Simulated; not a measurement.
Single-point calculation, with input and output: TlCrSe₂ (part 2 of 2)

The same run, continued: TlCrSe₂ (R-3m, 4 atoms in the cell); DFT PBE+U+J, scalar-relativistic, plane waves, PAW, U = 7 eV, J = 0.7 eV on Cr atom 2 d, spin-polarised; cutoff 420 eV, 6×6×6 k-mesh, Gaussian smearing of 0.05 eV, collinear spins. The structure was built on a prototype by a generator; it need not be a known phase. It belongs to a series of runs on one base structure; here: random orbitals: harmonics, low filling.

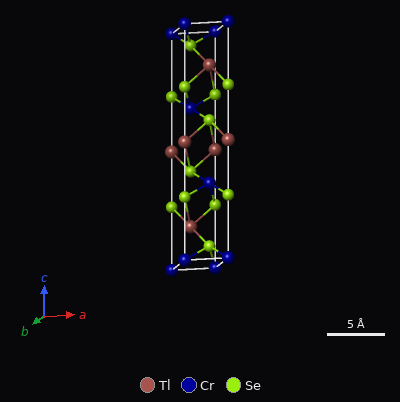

*The structure as given in the input (ball-and-stick view of the cell 3 times as large as that of the calculation, set on its symmetry axes, seen at an oblique angle).*

**Log, continued**
```
SCF iter  45: F=—  HF=-25759.003469 eV  |F-HF|=—  |Δ(HF+E_count)|=   5.55e-2  Δρ=7.78e-3 (↑7.78e-3 ↓1.01e-3)  dr2=9.01e-2  dr2_m=1.36e-2  M=3.298 μB ∫|m|=5.313 μB  β_m=1.00  ethr=5.44e-7  ⟨swp⟩=3.3  Hψ=11358  notcnv=0  defer=265
SCF iter  46: F=—  HF=-25759.044713 eV  |F-HF|=—  |Δ(HF+E_count)|=   4.12e-2  Δρ=1.72e-3 (↑1.72e-3 ↓3.75e-4)  dr2=4.20e-3  dr2_m=7.64e-4  M=3.243 μB ∫|m|=5.209 μB  β_m=0.99  ethr=5.44e-7  ⟨swp⟩=3.3  Hψ=11623  notcnv=0  defer=265
SCF iter  47: F=—  HF=-25759.044879 eV  |F-HF|=—  |Δ(HF+E_count)|=   1.65e-4  Δρ=2.73e-4 (↑2.73e-4 ↓1.24e-4)  dr2=2.51e-4  dr2_m=1.82e-5  M=3.245 μB ∫|m|=5.208 μB  β_m=1.00  ethr=5.44e-7  ⟨swp⟩=2.4  Hψ=9963  notcnv=0  defer=265
SCF iter  48: F=—  HF=-25759.045017 eV  |F-HF|=—  |Δ(HF+E_count)|=   1.39e-4  Δρ=3.01e-4 (↑3.01e-4 ↓7.39e-5)  dr2=1.84e-4  dr2_m=1.57e-5  M=3.244 μB ∫|m|=5.211 μB  β_m=0.93  ethr=4.26e-7  ⟨swp⟩=2.0  Hψ=8713  notcnv=0  defer=261
SCF iter  49: F=—  HF=-25759.045088 eV  |F-HF|=—  |Δ(HF+E_count)|=   7.04e-5  Δρ=4.06e-4 (↑4.06e-4 ↓4.85e-5)  dr2=1.68e-4  dr2_m=3.43e-5  M=3.246 μB ∫|m|=5.218 μB  β_m=0.97  ethr=3.12e-7  ⟨swp⟩=2.0  Hψ=8628  notcnv=0  defer=261
SCF iter  50: F=—  HF=-25759.045171 eV  |F-HF|=—  |Δ(HF+E_count)|=   8.36e-5  Δρ=1.82e-4 (↑1.82e-4 ↓3.54e-5)  dr2=4.18e-5  dr2_m=7.04e-6  M=3.246 μB ∫|m|=5.219 μB  β_m=0.83  ethr=2.85e-7  ⟨swp⟩=2.0  Hψ=8533  notcnv=0  defer=261
SCF iter  51: F=—  HF=-25759.045272 eV  |F-HF|=—  |Δ(HF+E_count)|=   1.00e-4  Δρ=2.80e-4 (↑2.80e-4 ↓3.12e-5)  dr2=9.82e-5  dr2_m=1.70e-5  M=3.244 μB ∫|m|=5.221 μB  β_m=0.92  ethr=7.08e-8  ⟨swp⟩=2.4  Hψ=8934  notcnv=0  defer=261
SCF iter  52: F=—  HF=-25759.045299 eV  |F-HF|=—  |Δ(HF+E_count)|=   2.78e-5  Δρ=2.18e-4 (↑2.18e-4 ↓2.61e-5)  dr2=5.86e-5  dr2_m=9.93e-6  M=3.244 μB ∫|m|=5.221 μB  β_m=0.39  ethr=7.08e-8  ⟨swp⟩=2.0  Hψ=6647  notcnv=0  defer=261
SCF iter  53: F=—  HF=-25759.045338 eV  |F-HF|=—  |Δ(HF+E_count)|=   3.86e-5  Δρ=6.93e-5 (↑6.93e-5 ↓9.81e-6)  dr2=4.30e-6  dr2_m=1.06e-6  M=3.245 μB ∫|m|=5.223 μB  β_m=0.56  ethr=7.08e-8  ⟨swp⟩=2.0  Hψ=8638  notcnv=0  defer=261
SCF iter  54: F=—  HF=-25759.045400 eV  |F-HF|=—  |Δ(HF+E_count)|=   6.15e-5  Δρ=4.01e-5 (↑4.01e-5 ↓8.18e-6)  dr2=1.36e-6  dr2_m=3.71e-7  M=3.245 μB ∫|m|=5.224 μB  β_m=0.66  ethr=7.29e-9  ⟨swp⟩=2.9  Hψ=9104  notcnv=0  defer=261
SCF iter  55: F=—  HF=-25759.045432 eV  |F-HF|=—  |Δ(HF+E_count)|=   3.27e-5  Δρ=5.01e-5 (↑5.01e-5 ↓7.60e-6)  dr2=4.35e-6  dr2_m=5.68e-7  M=3.245 μB ∫|m|=5.225 μB  β_m=0.94  ethr=2.30e-9  ⟨swp⟩=3.3  Hψ=11407  notcnv=0  defer=266
SCF iter  56: F=—  HF=-25759.045432 eV  |F-HF|=—  |Δ(HF+E_count)|=   7.44e-8  Δρ=6.68e-6 (↑6.68e-6 ↓3.88e-6)  dr2=1.46e-7  dr2_m=7.35e-9  M=3.245 μB ∫|m|=5.224 μB  β_m=0.94  ethr=2.30e-9  ⟨swp⟩=2.4  Hψ=8649  notcnv=0  defer=267
SCF iter  57: F=-25759.045432 eV  HF=-25759.045432 eV  |F-HF|=1.31e-10  |Δ(HF+E_count)|=   7.12e-8  Δρ=2.82e-6 (↑2.82e-6 ↓1.92e-6)  dr2=3.41e-8  dr2_m=8.95e-10  M=3.245 μB ∫|m|=5.224 μB  ethr=1.69e-10  ⟨swp⟩=6.7  Hψ=20355  notcnv=0
WARN: hamiltonian.hubbard: on 2 of 2 specified blocks the occupation matrix of this SCF's result fails the test of the specified filling. At site 1 ↑ (sites count from 0 in the list of atoms of the cell that this SCF solves) the least filled combination of the orbitals specified full has occupation 0.824, and the fullest combination of the orbitals specified empty has occupation 0.991; the filling counts as kept where the first is at least 0.75 and exceeds the second by more than 0.25. The same holds at site 1 ↓. The state of this SCF's result may not hold the specified filling, though these bounds can also misjudge a state that does. This warning does not say which state is lower in energy, or whether the specified filling is a self-consistent state at all; see hamiltonian.hubbard.sites[].starting_ns, Limitations, and scf.initial_density.shell_occupations in the input reference
SCF 1 converged in 57 iterations: F = -25759.045432 eV  dr2 = 3.41e-8
  greatest PAW one-centre occupation: 1.000 electrons in one spin orbital (limit 2), on the Se atom at site 3 (counted from 0), in its partial waves of l = 2
```

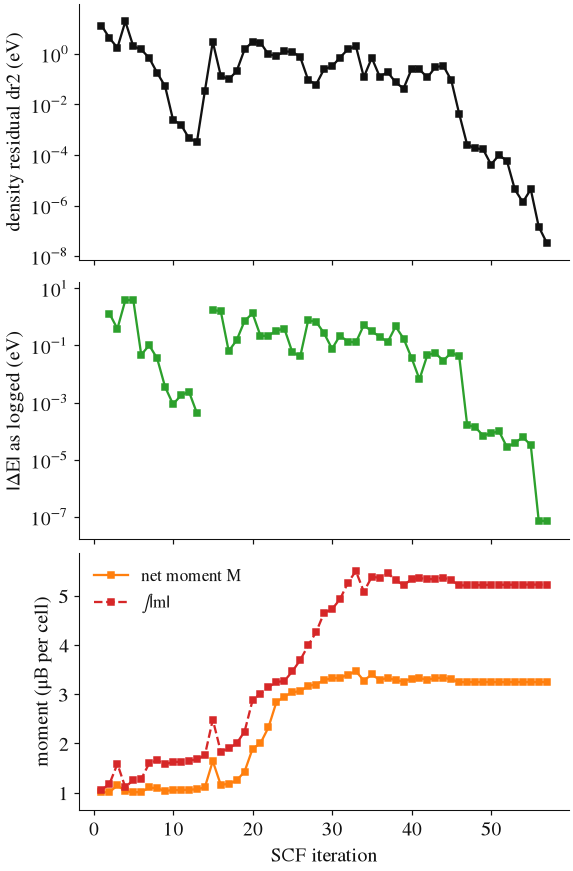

*Convergence of the self-consistent field: density residual dr2, size of the energy change and magnetic moment against the SCF iteration.*

The residual falls unevenly and jumps up by a factor of two or more 13 times on the way down. The net moment goes from 1.0 to 3.2 μB per cell.

```
SCF converged after 57 iterations
Magnetization: 3.2452 μB (31.1226 up, 27.8774 down)
Absolute magnetization: 5.1829 μB (∫|ρ↑−ρ↓|, with the PAW one-centre terms)
Spin contamination: 0.7595 ħ² per cell (⟨S²⟩ above its minimum at these occupations)
Per-site moments (μB) at R_I (Å): [(-0.06774775872068478, 1.3019693685019949), (3.8024820265333177, 1.1184865840624412), (-0.3364450576111775, 1.1184865840624412), (-0.33644505761117727, 1.1184865840624412)]
Free energy (F): -25759.045432 eV
Harris-Foulkes:  -25759.045432 eV  (|F-HF|=1.31e-10)
Internal energy: -25759.043656 eV  (E = F + TS)
E sigma→0 (E₀):  -25759.044544 eV
Entropy (-TS):   -0.001777 eV (-0.444 meV/atom)
Fermi energy:    8.661868 eV
--- Per-component energies (eV) ---
  E_band       = -1025.766375
  E_kinetic    = 910.038706
  E_local      = -7801.573285  (includes V_loc(G=0)·N_el)
  E_nonlocal   = -788.356620
  E_hartree    = 3629.140073
  E_xc         = -576.577817
  E_vxc        = -513.326722  (∫ρ·V_xc dr)
  E_hubbard    = 1.994598  (on-site DFT+U / exact-exchange correction)
  E_vhub       = -10.824813  (the Hubbard potential's part of the band-sum identity)
  E_paw        = -15186.040038  (= ΣΔE_a)
  E_vpaw       = -80.002633  (= ΣTr[D̂ρ^β])
  E_aug_tail   = -0.000690  (compensation charges beyond the density's cutoff)
  E_ewald      = -5947.668584
  E_smearing   = -0.001777  (= −TS)
  E_closure    = -0.000000  (closes the sum)
  Σ components = -25759.045432   (vs F -25759.045432, Δ=0.00e0)
--- DFT+U+J on-site energies (Liechtenstein; fll double counting; per corrected site; eV) ---
  site 1 (l=d): U=7.0000  J=0.7000  Tr N=4.7029  E_int=57.639894  E_dc=55.645295  E_U=1.994598
--- Specified on-site occupations, and those of the state reported ---
  electrons in the specified blocks: 3.0500 specified, 4.7029 found
  site 1 (l=d) ↑: largest change of an orbital's occupation 0.9714; electrons 2.0000 specified, 4.4491 found; spectral distance 1.4036
  site 1 (l=d) ↓: largest change of an orbital's occupation 0.9038; electrons 1.0500 specified, 0.2538 found; spectral distance 0.8779
--- Forces (eV/Å), atoms counted from 1 ---
  atom   1  Tl     0.00000000     0.00000000     0.00000000
  atom   2  Cr     0.00000000     0.00000000     0.00000000
  atom   3  Se     0.00000000    -0.00002723     0.35085515
  atom   4  Se     0.00000000     0.00002723    -0.35085515
  max |Σ_I F_I| component: 0.00e0 eV/Å
--- Stress (GPa, compression-positive) ---
        0.791777       0.000000       0.000000
        0.000000       0.791569       0.000145
        0.000000       0.000151      -0.080872
  P = ⅓ Tr σ = 0.5008 GPa (5.008 kbar)
--- Band table (eV; the first three rows and the last of 136) ---
  k-point 0 ↑: bands = ["-63.5666", "-38.3477", "-38.3476", "-38.3407", "-38.3407", "-38.3404", "-38.3404", "-38.3102", "-38.3102", "-38.3102", "-38.3102", "-34.9449", "-34.9356", "-34.9355", "-4.2958", "-3.3121", "-2.1137", "-2.1137", "-2.0730", "-1.9941", "-1.9941", "1.7762", "4.3695", "4.3696", "4.6377", "5.6388", "5.6389", "7.4142", "7.6165", "8.3517", "8.3517", "9.9566", "9.9567", "12.2123", "14.1893", "14.1893"]
  k-point 1 ↑: bands = ["-63.5663", "-38.3476", "-38.3475", "-38.3408", "-38.3408", "-38.3403", "-38.3403", "-38.3103", "-38.3102", "-38.3101", "-38.3100", "-34.9447", "-34.9370", "-34.9359", "-4.1092", "-3.3387", "-2.1108", "-2.0758", "-2.0411", "-2.0004", "-1.9550", "2.1064", "4.1413", "4.4909", "4.6079", "5.4847", "5.5486", "6.5178", "7.7721", "8.1623", "8.2012", "9.5578", "9.6764", "12.6699", "13.3508", "14.5438"]
  k-point 2 ↑: bands = ["-63.5663", "-38.3475", "-38.3475", "-38.3409", "-38.3407", "-38.3403", "-38.3402", "-38.3102", "-38.3101", "-38.3099", "-38.3098", "-34.9441", "-34.9398", "-34.9365", "-3.7066", "-3.3414", "-2.1329", "-2.0253", "-1.9955", "-1.9860", "-1.8643", "2.8465", "3.6535", "4.4478", "4.6998", "5.3567", "5.5177", "6.0319", "6.3908", "7.5746", "8.0148", "9.3813", "9.5502", "11.9746", "12.2295", "14.4979"]
  k-point 67 ↓: bands = ["-59.6358", "-38.4005", "-38.4003", "-38.3944", "-38.3944", "-38.3944", "-38.3944", "-38.3712", "-38.3712", "-38.3709", "-38.3709", "-31.0621", "-31.0523", "-31.0523", "-4.3884", "-3.9310", "-2.1419", "-2.1419", "-2.1030", "-2.0257", "-2.0257", "2.6251", "5.0123", "7.3159", "7.3159", "8.1325", "8.1325", "9.7128", "11.7070", "13.5676", "13.5676", "13.6345", "14.4430", "14.4430", "14.5253", "15.5658"]
Occupation matrices written to [file]
--- Löwdin populations: 4 sites ---
  site symbol       q [e]    m [muB]
     0     Tl     12.8811    -0.0982
     1     Cr     13.2234     4.2782
     2     Se     16.3712    -0.4889
     3     Se     16.3712    -0.4889
  spilling = 0.002594 (of n_electrons = 59.000000)
--- Occupation matrices: 1 shell (run DFT+U table (all-electron-ortho-atomic); ε = 1.92e-3) ---
  Cr1 d_3D: site group D3d (-3m)
  Cr1 d_3D up     Tr n = 4.4491  λ = 0.736 0.736 0.991 0.993 0.993  [2× xz 0.33 (Eg 1.00) Eg(1.00) | 3× z2 0.33 (T2g 1.00) Eg(0.67)]
  Cr1 d_3D dn     Tr n = 0.2538  λ = 0.020 0.022 0.022 0.095 0.095  [3× z2 0.33 (T2g 1.00) Eg(0.67) | 2× xz 0.31 (Eg 1.00) Eg(1.00)]
  specified occupation → Cr1 d_3D up: matrix, ‖Δ‖_F = 1.6163, Tr Δ = -2.4491, displaced = 1.5454, d_λ = 1.4036; orbital distance = 1.5563
  specified occupation → Cr1 d_3D dn: matrix, ‖Δ‖_F = 0.9075, Tr Δ = +0.7962, displaced = 0.5059, d_λ = 0.8779; orbital distance = 0.9364
  Tr n, λ and their labels are of the run-group-symmetrised matrices; stabiliser: 12 of 24 elements of G0×{1,Θ} (closed), max defect 4.4e-5 at τ = 4.1e-4
```

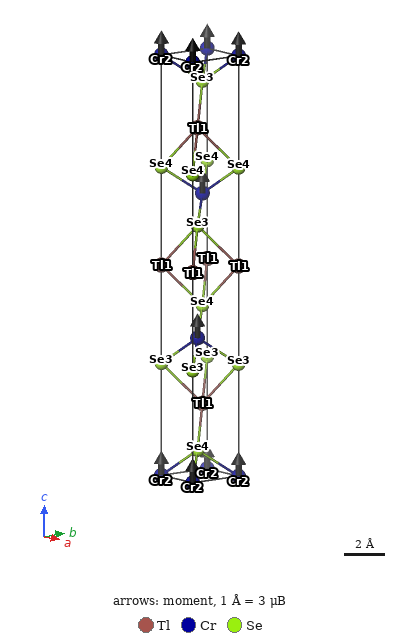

*Magnetic moments of the sites as black arrows (ball-and-stick view of the cell 3 times as large as that of the calculation, set on its symmetry axes, seen slightly off an axis; atoms are numbered from 1 in the order of the input); small moments hardly show. The run is collinear, so the axis drawn is arbitrary.*

Site moments: Cr2 (3.80 μB); Se3, Se4 (−0.34 μB); Tl1 (−0.07 μB). They are counted near the atoms and needn't add up to the moment of the cell.

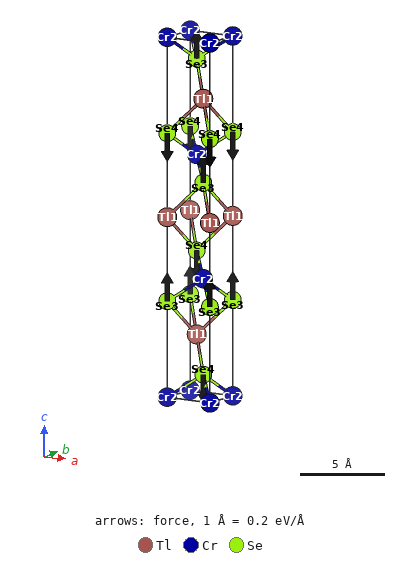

*Forces on the atoms as black arrows (ball-and-stick view of the cell 3 times as large as that of the calculation, set on its symmetry axes, seen slightly off an axis; atoms are numbered from 1 in the order of the input).*

The largest act on Se3, Se4 (0.35 eV/Å). The geometry is not a stationary point of this energy.

This output came from the following input.

**Input**
```yaml
crystal:
  lattice:
    - [1.98815921, 1.14786426, 7.21777662]
    - [-1.98815921, 1.14786426, 7.21777662]
    - [0.0, -2.29572851, 7.21777662]
  atoms:
    - { symbol: Tl, position: [0.5, 0.5, 0.5] }
    - { symbol: Cr, position: [0.0, 0.0, 0.0], spin: 1.0 }
    - { symbol: Se, position: [0.2667, 0.2667, 0.2667] }
    - { symbol: Se, position: [0.7333, 0.7333, 0.7333] }
basis:
  ecutwfc: 420
  ecutrho_ratio: 4
kpoints:
  mp_grid: { grid: [6, 6, 6] }
hamiltonian:
  xc: pbe
  hubbard:
    sites:
      - { site: 1, l: d, u: 7.0, j: 0.7, starting_ns: [{ spin: up, occupation_matrix: s1up }, { spin: down, occupation_matrix: s1down }] }
    occupation_matrices:
      s1up:
        matrix:
          - [0.02, 0.0, 0.0, 0.0, 0.0]
          - [0.0, 0.97, 0.0, 0.0, 0.0]
          - [0.0, 0.0, 0.97, 0.0, 0.0]
          - [0.0, 0.0, 0.0, 0.02, 0.0]
          - [0.0, 0.0, 0.0, 0.0, 0.02]
      s1down:
        matrix:
          - [0.02, 0.0, 0.0, 0.0, 0.0]
          - [0.0, 0.97, 0.0, 0.0, 0.0]
          - [0.0, 0.0, 0.02, 0.0, 0.0]
          - [0.0, 0.0, 0.0, 0.02, 0.0]
          - [0.0, 0.0, 0.0, 0.0, 0.02]
    ns_hold: { iters: 12 }
scf:
  occupations: { method: gaussian, width: 0.05 }
  lower_state_search: "off"
  max_iter: 150
output:
  forces: true
  stress: true
  eigenvalues: true
  populations: true
  hubbard: { sites: [{ site: 1, l: d }] }
magnetization:
  spin_polarized: true
```

Run as:
```bash
dft run input.yaml --threads 2 --pin off --max-ram 3072MiB --backend cpu --events-out ev --progress --plain --runs-dir out
```

**Results in brief**

- outcome: converged
- space group (tolerance 0.01 Å): R-3m (166)
- electrons treated: 59
- free energy: −25759.0454 eV
- Fermi energy: 8.662 eV
- gap on the k-point mesh: none (metallic)
- net moment of the cell: 3.25 μB
- integrated absolute moment: 5.18 μB
- pressure: 0.50 GPa
- largest force (length of the vector): 0.351 eV/Å
- hardware: 2 threads of Arm Neoverse N1, 16 GiB of memory available, shared host
- wall time: 2.6 min (CPU time 5.1 min)
- peak memory: 0.8 GiB

**Remarks**

The program warns: the typed occupations were not kept; the occupation matrices lower the symmetry. Spin–orbit coupling is left out, which matters for Tl.
